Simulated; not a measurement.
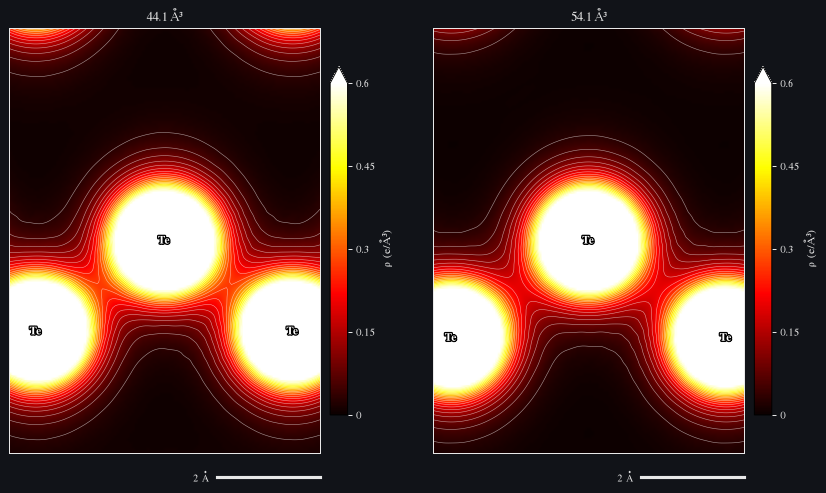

Te. The valence charge density (pseudo) of cells scaled evenly to different volumes (given per atom above each panel), on the (011̄) plane of each (indices in the axes of the cell below), at one length scale and on one colour scale.

A generated structure, not necessarily the stable one.

Theory: DFT, BLYP, plane waves (420 eV) with PAW, scalar-relativistic.

The density is the valence pseudo-density of a PAW calculation; it isn't the true density close to the nuclei.

The largest cell:

```
Te
1.0
     0.00000    3.78319    3.78319
     3.78319    0.00000    3.78319
     3.78319    3.78319    0.00000
Te
2
Direct
  0.12500 0.12500 0.12500
  0.87500 0.87500 0.87500
```

| volume (Å³/atom) | Te–Te contact in the plane (Å) | ρ at its midpoint (e/Å³) | pressure (GPa) | 
| --- | --- | --- | --- |
| 44.12 | 3.060 | 0.270 | 3.8 | 
| 46.13 | 3.106 | ? | ? | 
| 54.15 | 3.276 | 0.199 | −1.4 | 

**Estimate the missing row, and compare with the calculation.**

Over the known rows ln ρ falls by 1.41 per Å of Te–Te distance (the line through the two), which gives 0.253 e/Å³ at 3.106 Å; the calculation gives 0.253 e/Å³. For the pressure, a straight line in volume between the neighbouring rows gives 2.8 GPa; the calculation gives 2.2, lower because pressure rises ever faster on compression.

Run times: 3 timed runs behind this (BLYP equation of state; inputs of 2 atoms) took 1.5 to 1.8 s of wall time each, on 2 threads of Intel Xeon Platinum 8488C (Sapphire Rapids). Launch command: `dft run input.yaml --threads 2 --pin off --max-ram 5120MiB --backend cpu --events-out ev --progress --plain --runs-dir out`. The hosts were shared, so the times are rough. The program was a development build.
